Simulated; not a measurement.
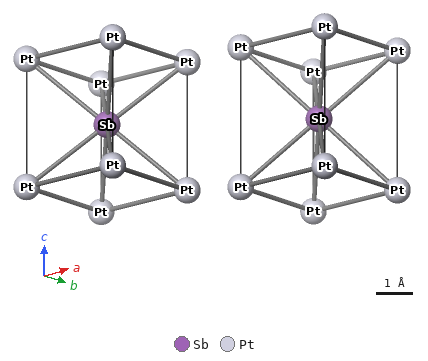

Two geometries of a crystal of SbPt (built on the CuAu (L1_0)_123 type) (coarse preliminary run), drawn at one scale. One is the start of a relaxation, the other its converged end. The picture is a ball-and-stick view of the cell of the calculation, seen from a free direction.

Level of theory: DFT PBE, scalar-relativistic, plane waves, PAW. (plane-wave cutoff 420 eV; k-point mesh 6 × 6 × 4; occupations gaussian; smearing width 0.1 eV; no spin polarisation; cell and atoms relaxed; force threshold 0.04 eV/Å; at most 70 steps)

### Which geometry has the lower energy?

The left one is the relaxed one. Case: CuAu (L1_0) type (P4/mmm, No. 123). No atom moves by more than 0.005 Å relative to the cell. Cell: a = b 3.161 → 3.239 Å (+2.5 %), c 4.143 → 3.805 Å (−8.2 %). Volume −3.6 %. Some distances before and after: Pt–Pt 3.161 → 3.239 Å, Sb–Sb 3.161 → 3.239 Å, Pt–Sb 3.047 → 2.977 Å. The space group stays P4/mmm (No. 123). Over 3 accepted moves (4 points after the start) the energy falls by 82.9 meV per cell of the calculation. All forces vanish by symmetry, so only the cell relaxes. The pressure goes from −4.53 to 0.06 GPa. At 1 point the geometry stayed and the basis and grid were re-selected for the new cell (energy shift of 0.4 meV per cell of the calculation at most each time). Cost: 11 s on 1 thread of AMD EPYC 7R43 64-Core Processor (Zen 3), on a shared host, peak memory 0.39 GiB.

Limits of the set-up: the k-point mesh may be coarse for a cell with partly filled bands.
